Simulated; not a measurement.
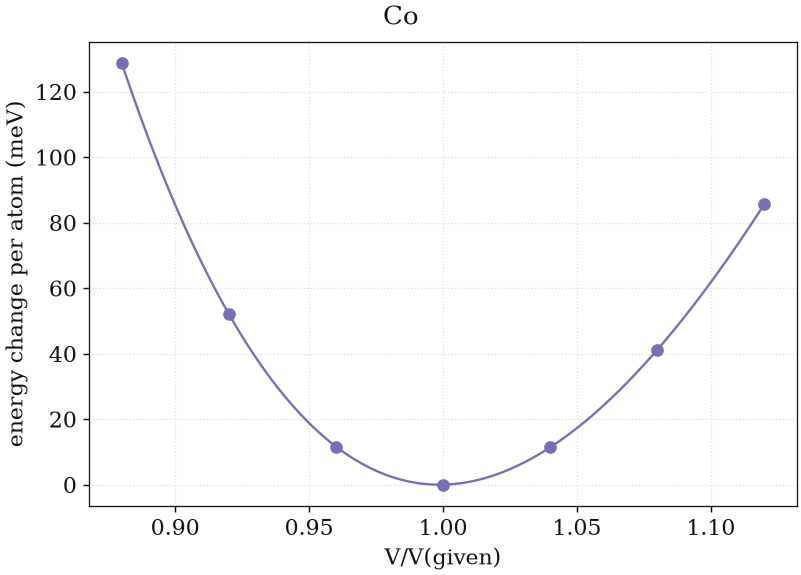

The picture above shows the energy change per atom against V/V(given) for Co, space group Fd-3m (No. 227).

Starting cell:
```cif
data_structure
_symmetry_space_group_name_H-M 'P 1'
_symmetry_Int_Tables_number 1
_cell_length_a 3.3870
_cell_length_b 3.3870
_cell_length_c 3.3870
_cell_angle_alpha 60.000
_cell_angle_beta 60.000
_cell_angle_gamma 60.000
_cell_volume 27.47
loop_
_atom_site_label
_atom_site_type_symbol
_atom_site_fract_x
_atom_site_fract_y
_atom_site_fract_z
_atom_site_occupancy
Co1 Co 0.12500 0.12500 0.12500 1
Co2 Co 0.87500 0.87500 0.87500 1
```

Method: plane-wave DFT, scalar-relativistic PAW made under PBE with cores redone for the functional, no dispersion; the given relaxed cell is scaled uniformly, energy at zero smearing counts from the unscaled cell, pressure at the given Fermi-Dirac smearing is positive in compression. Level: LDA, spin-polarised. The state reached is without moments.

- wave cutoff: 420 eV
- smearing width: 0.05 eV
- k mesh: 13×13×13

V(given) is 13.74 Å³/atom.

From this curve and the settings, what does the calculation give for the pressure at the same points?

The pressure falls from 28.63 GPa at V/V(given) 0.88 to −14.64 GPa at 1.12, and changes sign near 1.00.

| V/V(given) | pressure (GPa) |
| --- | --- |
| 0.88 | 28.63 |
| 0.92 | 16.84 |
| 0.96 | 7.44 |
| 1.00 | −0.07 |
| 1.04 | −6.06 |
| 1.08 | −10.84 |
| 1.12 | −14.64 |

Limits of the calculation: search for a lower magnetic state is off.

Cost: 7 timed runs behind this (inputs of 2 atoms) took 12 to 21 s of wall time each (median 14 s), on 2 threads of Arm Neoverse V1. The hosts were shared, so the times are rough. The program was a development build.
